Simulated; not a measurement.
**BeTe: one change and its effect**

System: BeTe (P6₃/mmc, 4 atoms in the cell).
Method of run A: DFT, PBE, plane waves, PAW, no spin polarisation.

The structure was built on a prototype by a generator. The geometry comes from this level: r2SCAN. Text and figures count atoms from 1; the logs count them from 0 in places.

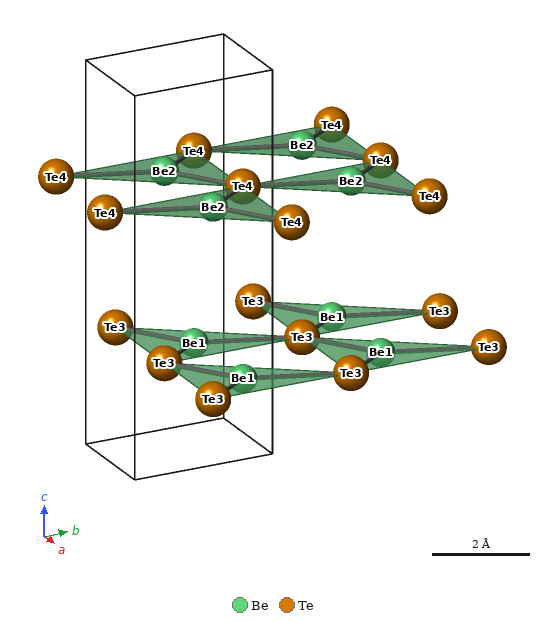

Fig. 1: The structure as given in the input (polyhedral view of the cell of the calculation, repeated 2 × 2 × 1, seen slightly off an axis; polyhedra are completed across the faces of the cell; atoms are numbered from 1 in the order of the input).

**Input file, run A**
```yaml
crystal:
  lattice:
    - [4.030852705, 0.0, 0.0]
    - [-2.0154263525, 3.4908208414, 0.0]
    - [0.0, 0.0, 8.1440452969]
  atoms:
    - { symbol: Be, position: [0.3333333333, 0.6666666667, 0.25] }
    - { symbol: Be, position: [0.6666666667, 0.3333333333, 0.75] }
    - { symbol: Te, position: [0.6666666667, 0.3333333333, 0.25] }
    - { symbol: Te, position: [0.3333333333, 0.6666666667, 0.75] }
kpoints:
  mp_grid: { grid: [12, 12, 4] }
  band_path:
    path:
      - [0.0, 0.0, 0.0]
      - [0.5, 0.0, 0.0]
      - [0.3333333333, 0.3333333333, 0.0]
      - [0.0, 0.0, 0.5]
      - [0.5, 0.0, 0.5]
      - [0.3333333333, 0.3333333333, 0.5]
      - [0.229167, 0.234375, 0.0]
      - [0.0, -0.5, 0.302083]
      - [0.0, -0.5, 0.25]
    npoints: 1
hamiltonian:
  xc: pbe
scf:
  occupations: { method: fixed }
  n_extra_bands: 5
output:
  forces: true
  stress: true
  eigenvalues: true
```

Command:
```bash
dft run input.yaml --threads 2 --pin off --max-ram 2764MiB --backend cpu --events-out ev --progress --plain --runs-dir out
```

Hardware: 2 threads of Arm Neoverse V2, 24 GiB of memory available, shared host.

**Output, shortened to warnings, some set-up lines, iterations and results (run A)**
```
Basis set: ecut = 420 eV, 2259 PW (Γ), exchange–correlation on 54×54×120 points (8 copies of the dense FFT grid, shifted against one another)
Symmetry: 24 space group operations
k-points: 57 of 576
Initial density: superposition of atomic densities (neutral atoms: chi_scale 0, normalization atom), corrected by the library's trained network
[...]
SCF iter   1: F=—  HF=-14145.930585 eV  |F-HF|=—  |Δ(HF+E_count)|=         —  Δρ=1.40e-3  dr2=3.73e-3  ethr=1.77e-3  ⟨swp⟩=5.6  Hψ=5719  notcnv=0  defer=163
SCF iter   2: F=—  HF=-14145.930518 eV  |F-HF|=—  |Δ(HF+E_count)|=   6.76e-5  Δρ=9.79e-4  dr2=2.25e-3  ethr=1.04e-5  ⟨swp⟩=2.7  Hψ=2850  notcnv=0  defer=171
SCF iter   3: F=—  HF=-14145.930907 eV  |F-HF|=—  |Δ(HF+E_count)|=   3.90e-4  Δρ=4.43e-4  dr2=3.94e-4  ethr=6.24e-6  ⟨swp⟩=4.0  Hψ=2489  notcnv=0  defer=171
SCF iter   4: F=—  HF=-14145.930799 eV  |F-HF|=—  |Δ(HF+E_count)|=   1.09e-4  Δρ=2.31e-4  dr2=1.20e-4  ethr=1.09e-6  ⟨swp⟩=2.4  Hψ=2328  notcnv=0  defer=171
SCF iter   5: F=—  HF=-14145.930778 eV  |F-HF|=—  |Δ(HF+E_count)|=   2.02e-5  Δρ=6.80e-5  dr2=1.06e-5  ethr=3.34e-7  ⟨swp⟩=2.8  Hψ=2170  notcnv=0  defer=100
SCF iter   6: F=—  HF=-14145.930660 eV  |F-HF|=—  |Δ(HF+E_count)|=   1.18e-4  Δρ=1.08e-5  dr2=2.53e-7  ethr=2.93e-8  ⟨swp⟩=2.6  Hψ=2081  notcnv=0  defer=62
SCF iter   7: F=-14145.930661 eV  HF=-14145.930661 eV  |F-HF|=1.65e-8  |Δ(HF+E_count)|=   2.57e-7  Δρ=1.72e-6  dr2=4.84e-9  ethr=2.78e-10  ⟨swp⟩=12.4  Hψ=7636  notcnv=0
SCF 1 converged in 7 iterations: F = -14145.930661 eV  dr2 = 4.84e-9
NSCF: frozen V_eff on 9 k-points
SCF converged after 7 iterations
Free energy (F): -14145.930661 eV
Harris-Foulkes:  -14145.930661 eV  (|F-HF|=1.65e-8)
Internal energy: -14145.930661 eV  (E = F + TS)
E sigma→0 (E₀):  -14145.930661 eV
Fermi energy:    4.181934 eV
--- Per-component energies (eV) ---
  E_band       = -630.195221
  E_kinetic    = 396.973153
  E_local      = -3291.523665  (includes V_loc(G=0)·N_el)
  E_nonlocal   = -609.522765
  E_hartree    = 1942.931092
  E_xc         = -284.940467
  E_vxc        = -245.782834  (∫ρ·V_xc dr)
  E_paw        = -9445.814950  (= ΣΔE_a)
  E_vpaw       = -766.200864  (= ΣTr[D̂ρ^β])
  E_aug_tail   = -0.000341  (compensation charges beyond the density's cutoff)
  E_ewald      = -2854.032719
  E_smearing   = -0.000000  (= −TS)
  E_closure    = -0.000000  (closes the sum)
  Σ components = -14145.930661   (vs F -14145.930661, Δ=0.00e0)
--- Forces (eV/Å), atoms counted from 1 ---
  atom   1  Be    -0.00000000    -0.00000000     0.00000000
  atom   2  Be     0.00000000     0.00000000     0.00000000
  atom   3  Te     0.00000000    -0.00000000     0.00000000
  atom   4  Te     0.00000000     0.00000000     0.00000000
  max |Σ_I F_I| component: 3.70e-17 eV/Å
--- Stress (GPa, compression-positive) ---
        0.313247       0.000000       0.000000
        0.000000       0.313247       0.000000
        0.000000       0.000000       0.249740
  P = ⅓ Tr σ = 0.2921 GPa (2.921 kbar)
```

Run B used a changed input.

**The two runs side by side**

```tsv
quantity	run A	run B
outcome	converged	converged
free energy per atom (eV)	−3536.4827	−3544.3128
gap on the mesh (eV)	2.59	3.05
pressure (GPa)	0.29	−0.01
largest force (eV/Å)	0.000	0.000
SCF iterations	7	7
irreducible k-points	57	57
plane waves at Γ	2259	2951
wall time (shared host)	4.5 s	11 s
```

Which change of the input explains these differences?

The change (lines with − go, lines with + come):
```diff
-  xc: pbe
+  xc: r2scan
```

The total energies belong to different methods, so their difference says nothing on which is more stable or more accurate. The gap on the mesh goes from 2.59 to 3.05 eV. The pressure goes from 0.29 to −0.01 GPa. The functional changes from PBE to r2SCAN. The number of SCF iterations is the same. The default cutoff goes from 420 to 500 eV with the change. The plane waves at Γ go from 2259 to 2951. On the same kind of shared host run B took about 2.5 times as long.

**Output, shortened to warnings, some set-up lines, iterations and results (run B)**
```
Basis set: ecut = 500 eV, 2951 PW (Γ), exchange–correlation on 120×120×240 points (64 copies of the dense FFT grid, shifted against one another)
Symmetry: 24 space group operations
k-points: 57 of 576
Initial density: superposition of atomic densities (neutral atoms: chi_scale 0, normalization atom), corrected by the library's trained network
[...]
SCF iter   1: F=—  HF=-14177.191313 eV  |F-HF|=—  |Δ(HF+E_count)|=         —  Δρ=2.95e-3  dr2=1.80e-2  dr2_τ=3.15e-2  ethr=1.77e-3  ⟨swp⟩=5.3  Hψ=5731  notcnv=0  defer=153
SCF iter   2: F=—  HF=-14177.251599 eV  |F-HF|=—  |Δ(HF+E_count)|=   6.03e-2  Δρ=1.89e-3  dr2=6.42e-3  dr2_τ=6.86e-5  ethr=5.00e-5  ⟨swp⟩=3.0  Hψ=2438  notcnv=0  defer=171
SCF iter   3: F=—  HF=-14177.251503 eV  |F-HF|=—  |Δ(HF+E_count)|=   9.58e-5  Δρ=5.80e-4  dr2=3.79e-4  dr2_τ=1.23e-5  ethr=1.78e-5  ⟨swp⟩=2.7  Hψ=2454  notcnv=0  defer=171
SCF iter   4: F=—  HF=-14177.251281 eV  |F-HF|=—  |Δ(HF+E_count)|=   2.22e-4  Δρ=2.18e-4  dr2=4.05e-5  dr2_τ=1.39e-6  ethr=1.05e-6  ⟨swp⟩=2.0  Hψ=2394  notcnv=0  defer=171
SCF iter   5: F=—  HF=-14177.251286 eV  |F-HF|=—  |Δ(HF+E_count)|=   4.89e-6  Δρ=5.22e-5  dr2=5.37e-6  dr2_τ=8.25e-8  ethr=1.12e-7  ⟨swp⟩=2.0  Hψ=2282  notcnv=0  defer=139
SCF iter   6: F=—  HF=-14177.251288 eV  |F-HF|=—  |Δ(HF+E_count)|=   2.75e-6  Δρ=1.35e-5  dr2=2.43e-7  dr2_τ=2.46e-9  ethr=1.49e-8  ⟨swp⟩=2.0  Hψ=1710  notcnv=0  defer=156
SCF iter   7: F=-14177.251289 eV  HF=-14177.251289 eV  |F-HF|=3.85e-9  |Δ(HF+E_count)|=   2.63e-7  Δρ=1.62e-6  dr2=3.46e-9  dr2_τ=3.85e-11  ethr=2.78e-10  ⟨swp⟩=12.3  Hψ=7611 …
SCF 1 converged in 7 iterations: F = -14177.251289 eV  dr2 = 3.46e-9
NSCF: frozen V_eff on 9 k-points
SCF converged after 7 iterations
Free energy (F): -14177.251289 eV
Harris-Foulkes:  -14177.251289 eV  (|F-HF|=3.85e-9)
Internal energy: -14177.251289 eV  (E = F + TS)
E sigma→0 (E₀):  -14177.251289 eV
Fermi energy:    3.945132 eV
--- Per-component energies (eV) ---
  E_band       = -655.441944
  E_kinetic    = 396.283539
  E_local      = -3291.359596  (includes V_loc(G=0)·N_el)
  E_nonlocal   = -610.397588
  E_hartree    = 1943.813154
  E_xc         = -265.424676
  E_vxc        = -263.851179  (∫ρ·V_xc dr)
  E_paw        = -9496.678976  (= ΣΔE_a)
  E_vpaw       = -789.012336  (= ΣTr[D̂ρ^β])
  E_aug_tail   = -0.000084  (compensation charges beyond the density's cutoff)
  E_vtau       = 15.268978  (kinetic-family band-sum trace: ∫τ·v_τ [+ j·A + Jᵃ·Aᵃ] dr)
  E_ewald      = -2854.032719
  E_core_change = 0.545657  (= ΣΔE_core)
  E_smearing   = -0.000000  (= −TS)
  E_closure    = -0.000000  (closes the sum)
  Σ components = -14177.251289   (vs F -14177.251289, Δ=0.00e0)
--- Forces (eV/Å), atoms counted from 1 ---
  atom   1  Be     0.00000000     0.00000000     0.00000000
  atom   2  Be     0.00000000     0.00000000     0.00000000
  atom   3  Te     0.00000000     0.00000000     0.00000000
  atom   4  Te     0.00000000    -0.00000000     0.00000000
  max |Σ_I F_I| component: 0.00e0 eV/Å
--- Stress (GPa, compression-positive) ---
       -0.008157       0.000000       0.000000
        0.000000      -0.008157       0.000000
        0.000000       0.000000      -0.006342
  P = ⅓ Tr σ = -0.0076 GPa (-0.076 kbar)
```
